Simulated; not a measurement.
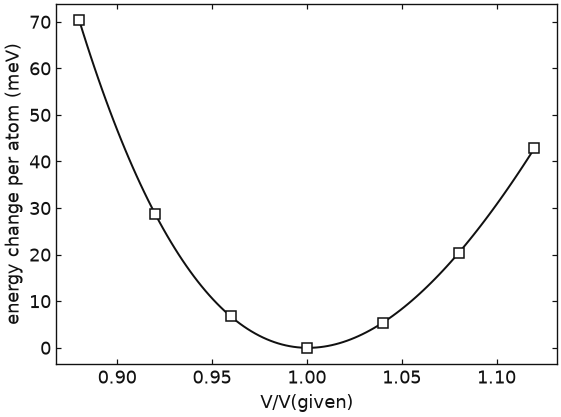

The figure shows the energy change per atom against V/V(given) for Sn, space group P6_3/mmc (No. 194).

The given structure:
```xyz
2
Lattice="3.4014 0.0000 0.0000 -1.7007 2.9457 0.0000 0.0000 0.0000 5.6530" Properties=species:S:1:pos:R:3 pbc="T T T"
Sn    0.0000    1.9638    1.4132
Sn    1.7007    0.9819    4.2397
```

Method: plane-wave DFT, scalar-relativistic PAW made under PBE with cores redone for the functional, no dispersion; the given relaxed cell is scaled uniformly, energy at zero smearing counts from the unscaled cell, pressure at the given Fermi-Dirac smearing is positive in compression. Level: revPBE, no spin polarisation.

```tsv
setting	value
wave cutoff	420 eV
smearing width	0.1 eV
k mesh	12×12×7
```

V(given) is 28.32 Å³/atom.

From this curve and the settings, what does the calculation give for the pressure at the same points?

The pressure falls from 7.64 GPa at V/V(given) 0.88 to −3.65 GPa at 1.12, and changes sign near 1.00.

```csv
V/V(given),pressure (GPa)
0.88,7.64
0.92,4.51
0.96,2.04
1.00,0.10
1.04,-1.44
1.08,-2.67
1.12,-3.65
```

Time and hardware: 7 timed runs behind this (revPBE equation of state; inputs of 2 atoms) took 0.83 to 1.1 s of wall time each (median 0.91 s), on 2 threads of Intel Xeon 6975P-C (Granite Rapids). The hosts were shared, so the times are rough. The program was a development build.
